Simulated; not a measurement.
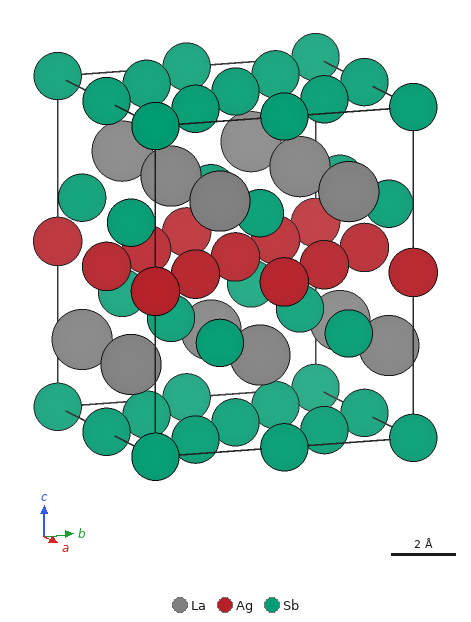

Fig. 1: The structure as given in the input (spheres-only view of the cell of the calculation, seen slightly off an axis). An atom can appear more than once, as a periodic image.

## Single-point calculation of LaAgSb₂ (part 1 of 2)

System: LaAgSb₂ (P4/nmm, 32 atoms in the cell).
Method: DFT, PBEsol, plane waves, PAW, no spin polarisation.

The structure was built on a prototype by a generator; it need not be a known phase.

### Input file
```yaml
crystal:
  lattice:
    - [0.0, 8.7442581043, 0.0]
    - [8.7442581043, 0.0, 0.0]
    - [0.0, 0.0, -10.6928352075]
  atoms:
    - { symbol: La, position: [0.0, 0.25, 0.7586935921] }
    - { symbol: La, position: [0.5, 0.25, 0.7586935921] }
    - { symbol: La, position: [0.0, 0.75, 0.7586935921] }
    - { symbol: La, position: [0.5, 0.75, 0.7586935921] }
    - { symbol: La, position: [0.25, 0.5, 0.2413064079] }
    - { symbol: La, position: [0.75, 0.5, 0.2413064079] }
    - { symbol: La, position: [0.25, 0.0, 0.2413064079] }
    - { symbol: La, position: [0.75, 0.0, 0.2413064079] }
    - { symbol: Ag, position: [0.0, 0.0, 0.5] }
    - { symbol: Ag, position: [0.5, 0.0, 0.5] }
    - { symbol: Ag, position: [0.0, 0.5, 0.5] }
    - { symbol: Ag, position: [0.5, 0.5, 0.5] }
    - { symbol: Ag, position: [0.25, 0.25, 0.5] }
    - { symbol: Ag, position: [0.75, 0.25, 0.5] }
    - { symbol: Ag, position: [0.25, 0.75, 0.5] }
    - { symbol: Ag, position: [0.75, 0.75, 0.5] }
    - { symbol: Sb, position: [0.5, 0.5, 1.0] }
    - { symbol: Sb, position: [0.0, 0.5, 1.0] }
    - { symbol: Sb, position: [0.5, 0.0, 1.0] }
    - { symbol: Sb, position: [0.0, 0.0, 1.0] }
    - { symbol: Sb, position: [0.25, 0.25, 0.0] }
    - { symbol: Sb, position: [0.75, 0.25, 0.0] }
    - { symbol: Sb, position: [0.25, 0.75, 0.0] }
    - { symbol: Sb, position: [0.75, 0.75, 0.0] }
    - { symbol: Sb, position: [0.0, 0.25, 0.3299716822] }
    - { symbol: Sb, position: [0.5, 0.25, 0.3299716822] }
    - { symbol: Sb, position: [0.0, 0.75, 0.3299716822] }
    - { symbol: Sb, position: [0.5, 0.75, 0.3299716822] }
    - { symbol: Sb, position: [0.25, 0.5, 0.6700283178] }
    - { symbol: Sb, position: [0.75, 0.5, 0.6700283178] }
    - { symbol: Sb, position: [0.25, 0.0, 0.6700283178] }
    - { symbol: Sb, position: [0.75, 0.0, 0.6700283178] }
basis:
  ecutwfc: "300 eV"
  xc_grid: 2
kpoints:
  mp_grid: { grid: [3, 3, 2], shift: [0.0, 0.0, 0.5] }
hamiltonian:
  xc: pbesol
scf:
  occupations: { method: gaussian, width: 0.05 }
  lower_state_search: standard
output:
  forces: true
  eigenvalues: true
  stress: true
accuracy: low
```

Command:
```bash
dft run input.yaml --threads 8 --pin off --max-ram 14336MiB --backend cpu --events-out ev --progress --plain --runs-dir out
```

### Output
```
Warning: basis.ecutwfc = 300 eV is below the records' recommended 420 eV, and the density's cutoff is lower with it unless basis.ecutrho_ratio is high enough to keep the records' density cutoff: compare with a run at a higher cutoff
Engine: dft, aarch64-unknown-linux-gnu
Pseudopotentials: kind: paw
Pseudopotential: La, paw, valence charge 11, recommended cutoff 420 eV (normal), La.paw
Pseudopotential: Ag, paw, valence charge 19, recommended cutoff 420 eV (normal), Ag.paw
Pseudopotential: Sb, paw, valence charge 15, recommended cutoff 420 eV (normal), Sb.paw
Functional definition: PBEsol
  exchange = pbesol_x
  correlation = pbesol_c
Crystal: 32 atoms, lattice volume = 817.596 Å³
Basis set: ecut = 300 eV, 9663 PW (Γ), exchange–correlation on 100×100×128 points (8 copies of the dense FFT grid, shifted against one another)
Bands: 288, of which v1, the nominal top of the filled ones, is band 240 counted from 1 (239 counted from 0)
Symmetry: 64 space group operations
Space group: P4/nmm (ITA 129), of the structure as read, at distance tolerance 9.4e-5 Å
k-points: 3 of 18
Non-local potential: La, projectors of the file, l = 0: 3, l = 1: 2, l = 2: 2, l = 3: 3
Non-local potential: Ag, projectors of the file, l = 0: 3, l = 1: 2, l = 2: 2, l = 3: 1
Non-local potential: Sb, projectors of the file, l = 0: 2, l = 1: 2, l = 2: 2, l = 3: 2
PAW form: soft (Blöchl's): semilocal exchange-correlation on the pseudo side does not see the compensation charge
PAW frozen core: La, regenerated for the run's functional, and the local potential with it (the file was generated under x = pbe(κ = 0.804, μ = 0.2195149727645171), c = pbe(β = 0.06672455060314922))
PAW frozen core: Ag, regenerated for the run's functional, and the local potential with it (the file was generated under x = pbe(κ = 0.804, μ = 0.2195149727645171), c = pbe(β = 0.06672455060314922))
PAW frozen core: Sb, regenerated for the run's functional, and the local potential with it (the file was generated under x = pbe(κ = 0.804, μ = 0.2195149727645171), c = pbe(β = 0.06672455060314922))
PAW one-centre angular grid: La, 590 points (default); XC on 64 Gauss nodes
PAW one-centre angular grid: Ag, 590 points (default); XC on 64 Gauss nodes
PAW one-centre angular grid: Sb, 590 points (default); XC on 64 Gauss nodes
Initial density: superposition of atomic densities (neutral atoms: chi_scale 0, normalization atom), corrected by the library's trained network
Initial wavefunctions: pseudopotential atomic-orbital guess
Functional: x = pbesol(κ = 0.804, μ = 0.12345679012345678), c = pbesol(β = 0.046)
SCF iter   1: F=—  HF=-212019.810479 eV  |F-HF|=—  |Δ(HF+E_count)|=         —  Δρ=8.49e-3  dr2=5.14e-1  ethr=1.77e-3  ⟨swp⟩=6.7  Hψ=3252  notcnv=0
preconditioner: auto → Resta (q_TF=auto, 2.497 Å⁻¹)  ε∞=6.4  [insulator: Δε(μ)=0.230 eV  Ē_g=8.643 eV  σ=0.050 eV  W_gap=0.55  n_scr=220 (ndim 8)  ℏωp=20.1 eV  f_vac=0.000  D(μ)=12.66/eV (n_scr^D=64)  ε∞_Penn≈6.4]
SCF iter   2: F=—  HF=-212019.696356 eV  |F-HF|=—  |Δ(HF+E_count)|=   1.14e-1  Δρ=2.62e-3  dr2=4.95e-2  ethr=1.07e-4  ⟨swp⟩=2.0  Hψ=1718  notcnv=0  defer=70
SCF iter   3: F=—  HF=-212019.692910 eV  |F-HF|=—  |Δ(HF+E_count)|=   3.45e-3  Δρ=1.38e-3  dr2=9.77e-3  ethr=1.03e-5  ⟨swp⟩=2.7  Hψ=1064  notcnv=0  defer=64
automatic band count: iteration 3 solves 278 bands in place of 288: the levels show a gap, and the empty bands left out lie too high to hold charge; the band table lists the bands solved (type scf.n_extra_bands for more)
SCF iter   4: F=—  HF=-212019.693702 eV  |F-HF|=—  |Δ(HF+E_count)|=   7.92e-4  Δρ=2.49e-4  dr2=3.87e-4  ethr=2.03e-6  ⟨swp⟩=2.0  Hψ=1348  notcnv=0  defer=64
SCF iter   5: F=—  HF=-212019.693532 eV  |F-HF|=—  |Δ(HF+E_count)|=   1.69e-4  Δρ=6.62e-5  dr2=4.05e-5  ethr=8.07e-8  ⟨swp⟩=2.0  Hψ=1468  notcnv=0  defer=64
SCF iter   6: F=—  HF=-212019.693397 eV  |F-HF|=—  |Δ(HF+E_count)|=   1.35e-4  Δρ=1.88e-5  dr2=4.23e-6  ethr=8.43e-9  ⟨swp⟩=2.0  Hψ=1406  notcnv=0  defer=82
SCF iter   7: F=—  HF=-212019.693396 eV  |F-HF|=—  |Δ(HF+E_count)|=   8.23e-7  Δρ=4.94e-6  dr2=2.35e-7  ethr=8.82e-10  ⟨swp⟩=2.0  Hψ=1348  notcnv=0  defer=82
SCF iter   8: F=-212019.693396 eV  HF=-212019.693396 eV  |F-HF|=9.84e-9  |Δ(HF+E_count)|=   2.01e-9  Δρ=1.45e-6  dr2=2.21e-8  ethr=2.08e-11  ⟨swp⟩=12.3  Hψ=3905  notcnv=0
SCF 1 converged in 8 iterations: F = -212019.693396 eV  dr2 = 2.21e-8
  greatest PAW one-centre occupation: 1.001 electrons in one spin orbital (limit 2), on the Ag atom at site 15 (counted from 0), in its partial waves of l = 0
```

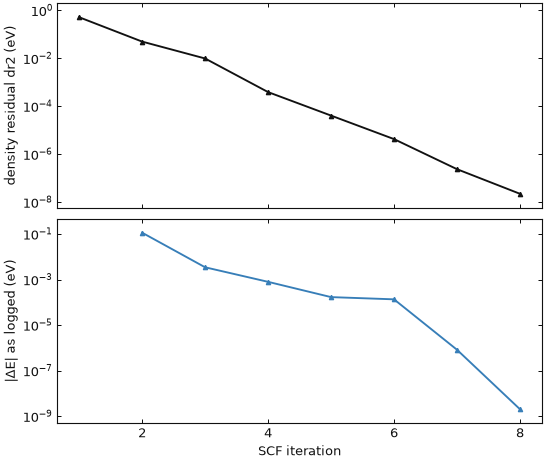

Fig. 2: Convergence of the self-consistent field: density residual dr2 and size of the energy change against the SCF iteration. The residual falls at every step.

```
SCF converged after 8 iterations
Free energy (F): -212019.693396 eV
Harris-Foulkes:  -212019.693396 eV  (|F-HF|=9.84e-9)
Internal energy: -212019.673894 eV  (E = F + TS)
E sigma→0 (E₀):  -212019.683645 eV
Entropy (-TS):   -0.019502 eV (-0.609 meV/atom)
Fermi energy:    12.641698 eV
--- Per-component energies (eV) ---
  E_band       = -4751.304278
  E_kinetic    = 9126.859601
  E_local      = -58087.484339  (includes V_loc(G=0)·N_el)
  E_nonlocal   = 7253.277840
  E_hartree    = 26666.335465
  E_xc         = -4796.454866
  E_vxc        = -4626.687697  (∫ρ·V_xc dr)
  E_paw        = -145316.260586  (= ΣΔE_a)
  E_vpaw       = -11749.930646  (= ΣTr[D̂ρ^β])
  E_aug_tail   = 0.009893  (compensation charges beyond the density's cutoff)
  E_ewald      = -46875.204603
  E_core_change = 9.247700  (= ΣΔE_core)
  E_smearing   = -0.019502  (= −TS)
  E_closure    = -0.000000  (closes the sum)
  Σ components = -212019.693396   (vs F -212019.693396, Δ=0.00e0)
--- Forces (eV/Å), atoms counted from 1 ---
  atom   1  La     0.00000000     0.00000000     0.03596330
  atom   2  La    -0.00000000    -0.00000000     0.03596330
  atom   3  La     0.00000000    -0.00000000     0.03596330
  atom   4  La     0.00000000    -0.00000000     0.03596330
  atom   5  La     0.00000000     0.00000000    -0.03596330
  atom   6  La    -0.00000000     0.00000000    -0.03596330
  atom   7  La     0.00000000     0.00000000    -0.03596330
  atom   8  La    -0.00000000    -0.00000000    -0.03596330
  atom   9  Ag    -0.00000000     0.00000000    -0.00000000
  atom  10  Ag     0.00000000    -0.00000000     0.00000000
  atom  11  Ag     0.00000000    -0.00000000     0.00000000
  atom  12  Ag    -0.00000000     0.00000000    -0.00000000
  atom  13  Ag     0.00000000     0.00000000     0.00000000
  atom  14  Ag    -0.00000000     0.00000000     0.00000000
  atom  15  Ag    -0.00000000     0.00000000     0.00000000
  atom  16  Ag    -0.00000000    -0.00000000    -0.00000000
  atom  17  Sb     0.00000000     0.00000000    -0.00000000
  atom  18  Sb     0.00000000    -0.00000000     0.00000000
  atom  19  Sb    -0.00000000     0.00000000    -0.00000000
  atom  20  Sb    -0.00000000    -0.00000000     0.00000000
  atom  21  Sb    -0.00000000     0.00000000     0.00000000
  atom  22  Sb     0.00000000     0.00000000    -0.00000000
  atom  23  Sb    -0.00000000     0.00000000     0.00000000
  atom  24  Sb     0.00000000     0.00000000    -0.00000000
  atom  25  Sb     0.00000000     0.00000000     0.03606120
  atom  26  Sb     0.00000000     0.00000000     0.03606120
  atom  27  Sb     0.00000000    -0.00000000     0.03606120
  atom  28  Sb     0.00000000     0.00000000     0.03606120
  atom  29  Sb     0.00000000     0.00000000    -0.03606120
  atom  30  Sb     0.00000000    -0.00000000    -0.03606120
  atom  31  Sb     0.00000000    -0.00000000    -0.03606120
  atom  32  Sb     0.00000000     0.00000000    -0.03606120
  max |Σ_I F_I| component: 2.08e-17 eV/Å
--- Stress (GPa, compression-positive) ---
        0.054237       0.000000       0.000000
        0.000000       0.054237       0.000000
        0.000000       0.000000       0.181704
  P = ⅓ Tr σ = 0.0967 GPa (0.967 kbar)
--- Band table (eV) ---
```

Run time: the run behind this (32 atoms in its input) took 5.6 s on 8 threads of Arm Neoverse V1, with a peak memory of 2.3 GiB. The host was shared with other jobs. The program was a development build.
